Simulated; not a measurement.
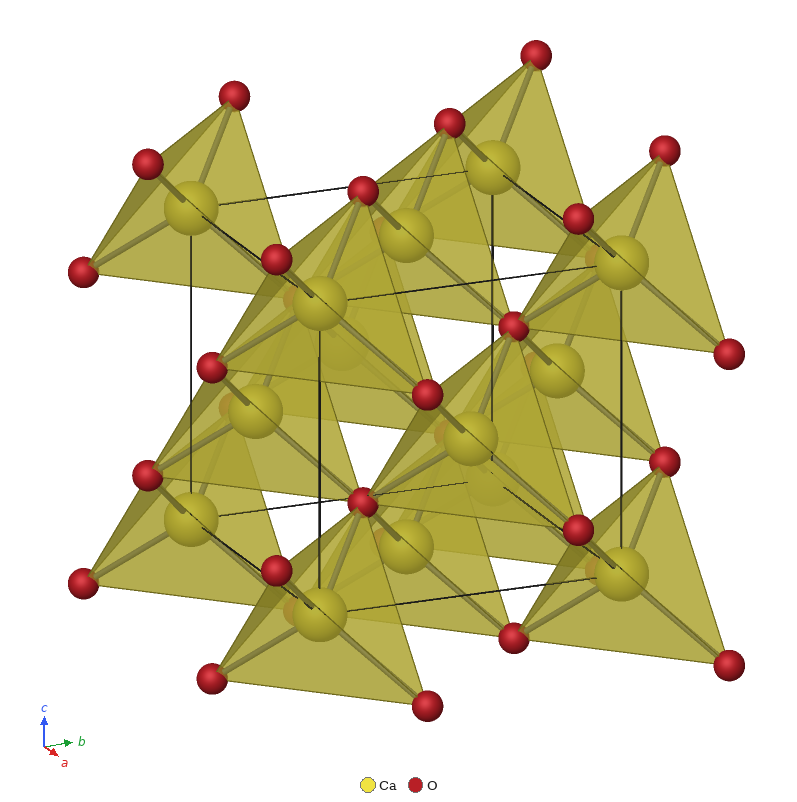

An orthographic polyhedral view of the structure, slightly off an axis. The wireframe shows the conventional unit cell. Some neighbours outside the box are added. Cell: a = 5.24 Å, b = 5.24 Å, c = 5.24 Å, α = 90.00°, β = 90.00°, γ = 90.00°.

It goes back to a structure type filled with these elements by a generator (whether the compound takes this form wasn't checked). Earlier steps of the study may have refined or changed the cell and positions. It was the input of a calculation with the program.

> Notes on the structure:

This is CaO. Space group: F-43m (No. 216). Lattice: face-centred cubic. In terms of structure types, this is zinc blende (sphalerite type). The cell holds 8 atoms (4 Ca, 4 O), Z = 4. The polyhedra are CaO4 tetrahedra; they share corners. The coordination shell of Ca holds four O in a tetrahedral arrangement at about 2.3 Å. Around each O lie four Ca in a tetrahedral arrangement at about 2.3 Å.

Level of theory: DFT PBE, scalar-relativistic, plane waves, PAW. Settings were an energy cutoff of 420 eV, k-points about 0.26 Å⁻¹ apart, Gaussian smearing of 0.02 eV, no spin polarisation.

> Predict the gap.

An insulator at this level, with a gap of 3.27 eV, indirect.

> List the Bader charges.

Ca +1.48 e; O -1.48 e.

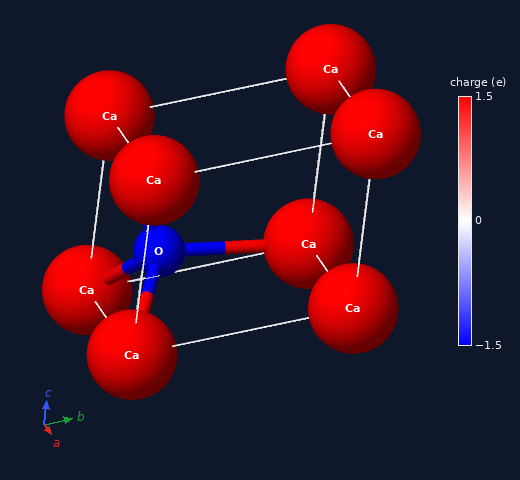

The atoms coloured by those charges. The run's cell of 2 atoms is drawn, so axes and origin can differ from the first picture.

> Is this the optimised geometry for these settings?

Yes. All forces vanish to within 0.01 eV/Å. The pressure is 0.0 GPa, close to zero.

The PBE single point behind this (2 atoms in its input) took 45 s (wall time) on one thread of AMD EPYC (Zen 3), with a peak memory of 0.32 GiB. Command: `dft run input.yaml --threads 1 --pin off --max-ram 2560MiB --backend cpu --events-out ev --progress --plain --runs-dir out`. The host was shared, and the program was a development build.
